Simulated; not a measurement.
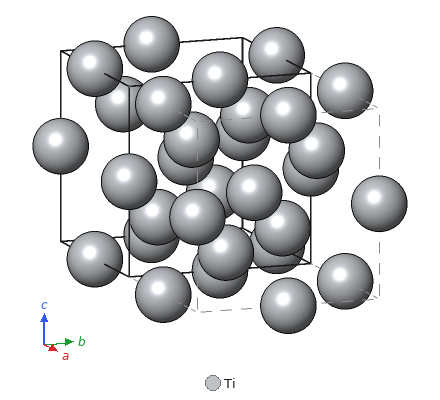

Ti (Fd-3m, No. 227): the input geometry of a calculation; the starting structure was generated, so it need not be a known form of this composition.

```cif
data_structure
_symmetry_space_group_name_H-M 'P 1'
_symmetry_Int_Tables_number 1
_cell_length_a 5.6997
_cell_length_b 5.6997
_cell_length_c 5.6997
_cell_angle_alpha 90.000
_cell_angle_beta 90.000
_cell_angle_gamma 90.000
_cell_volume 185.16
loop_
_atom_site_label
_atom_site_type_symbol
_atom_site_fract_x
_atom_site_fract_y
_atom_site_fract_z
_atom_site_occupancy
Ti1 Ti 0.75000 0.75000 0.75000 1
Ti2 Ti 0.00000 0.50000 0.00000 1
Ti3 Ti 0.75000 0.25000 0.25000 1
Ti4 Ti 0.00000 0.00000 0.50000 1
Ti5 Ti 0.25000 0.75000 0.25000 1
Ti6 Ti 0.50000 0.50000 0.50000 1
Ti7 Ti 0.25000 0.25000 0.75000 1
Ti8 Ti 0.50000 0.00000 0.00000 1
```

Question: What will a projected-potential map along [001] show? Computed as the sum of neutral-atom potentials (tabulated electron scattering factors, B = 0.5 Å²) projected along the beam and smoothed by 0.25 Å; brighter is more positive. The display is stretched by a gamma of 0.6; percentages refer to the linear signal.

Answer: The columns repeat on a square net with a repeat of 2.02 Å (plane group p4mm). All columns are alike (Ti). The shortest distance between visible columns is 2.02 Å in projection. Along the beam the structure repeats every 5.70 Å (by the cell; the image doesn't show it).

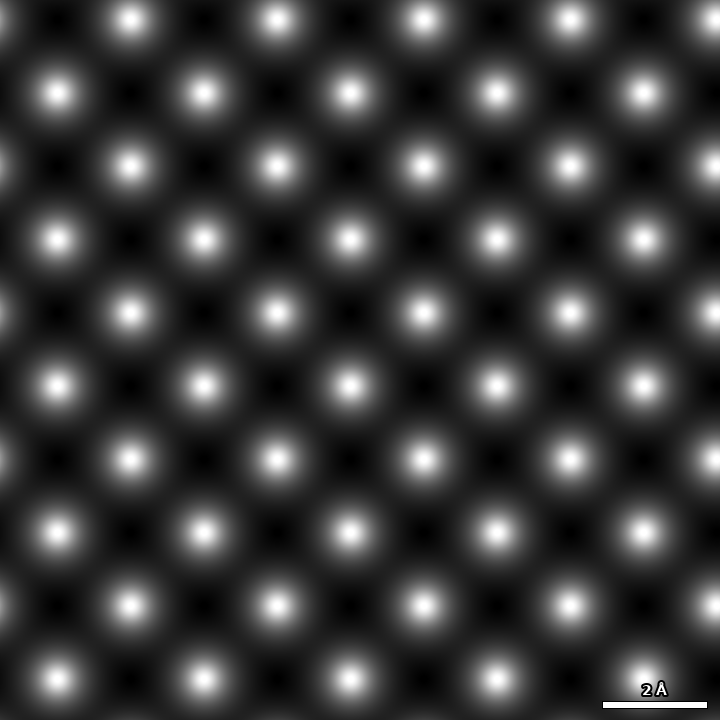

The simulated image.

Run time: the calculation behind this (2 atoms in its input) took 5.7 s (wall time) on one thread (processor not recorded). The program was a development build.
